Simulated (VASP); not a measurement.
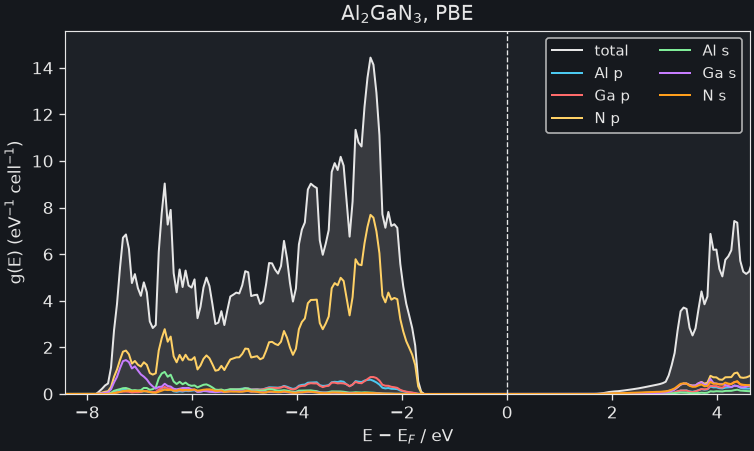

Density of states. Energies are counted from the Fermi level. The partial curves are projected inside the PAW spheres; the rest of the total lies in parts that aren't drawn and between the spheres.

Calculation on Al2GaN3, space group Cmc2_1, 12 atoms in the primitive cell; a = 5.47 Å, b = 5.47 Å, c = 5.10 Å, α = 90.00°, β = 90.00°, γ = 59.98°.

VASP 6.6.1; PBE, VASP PAW PBE potentials, release 64 (Al, Ga_d, N), no spin polarisation, no spin-orbit coupling, 6×6×6 k mesh in the self-consistent step, 520 eV cutoff, Gaussian smearing of 0.03 eV.

> Metal or insulator, going by the density of states?

There is a gap; over the k points computed it is 3.25 eV.

> Which states form the top of the valence band?

By projected weight, the top eV of the valence band is N p (83 %).

> Where is the tallest peak in the window, and which states make it?

The tallest peak in the window is at −2.6 eV; by projected weight it is N p (81 %).

The density of states was taken on a 9×9×9 mesh with the tetrahedron method. LDA, GGA and most meta-GGA functionals understate gaps. The cell was built by a generator and needn't be a form met in nature.

Timing: the VASP run behind this (12 atoms in its input) took 7.2 min of wall time on 4 MPI ranks of Intel Xeon Platinum 8259CL (Skylake/Cascade Lake). Launch command: `mpirun -np 4 vasp_std > vasp.out`. The host was shared with other jobs.
